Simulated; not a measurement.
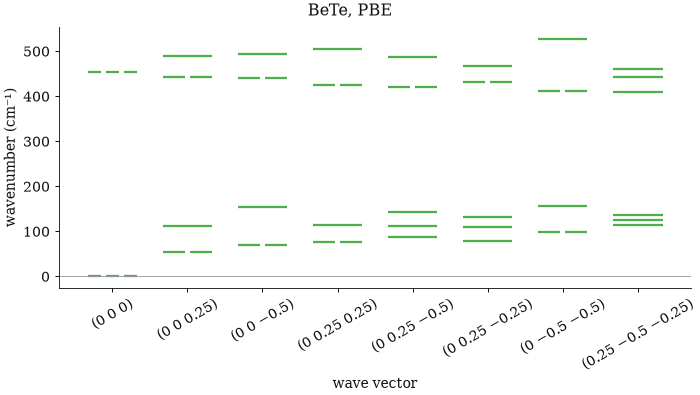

Plotted: phonon frequencies at several wave vectors (in fractions of the reciprocal vectors of the given cell) for BeTe, space group F-43m (No. 216) (cell built by us, not taken from a database). Imaginary frequencies are drawn as negative.

Structure:
```
CELL_PARAMETERS angstrom
0.00000 2.83180 2.83180
2.83180 0.00000 2.83180
2.83180 2.83180 0.00000
ATOMIC_POSITIONS crystal
Be 0.50000 0.50000 0.50000
Te 0.75000 0.75000 0.75000
```

How it was computed, with an electronic-structure code: harmonic phonon frequencies at the irreducible points of a q mesh with atoms at rest in the given cell, q in fractions of the reciprocal cell vectors, no long-range term at q = 0, imaginary frequencies are negative, the first points where there are many; plane waves with PAW datasets. Level: PBE, no spin polarisation.

```tsv
setting	value
wave cutoff	420 eV
k mesh	8×8×8
occupations	fixed
pressure	0 GPa
phonon method	linear response
q mesh	4×4×4
```

Q: What do the frequencies say about stability?

A: No frequency is imaginary, so the structure is stable to these displacements at the wave vectors computed.

Q: What is the highest frequency?

A: The highest mode among the wave vectors computed lies at 527.7 cm⁻¹, at (0 −0.5 −0.5) (at the zone centre itself the field of polar modes is left out).

Limits of the calculation: response not fully shown to be converged on the k mesh.

The PBE phonon run behind this needed 2.5 min of wall time on one thread of Intel Xeon 6975P-C (Granite Rapids), with a peak memory of 0.99 GiB. Launch command: `dft run input.yaml --threads 1 --pin off --max-ram 2048MiB --backend cpu --events-out ev --progress --plain --runs-dir out`. The host was shared with other jobs. The program was a development build.
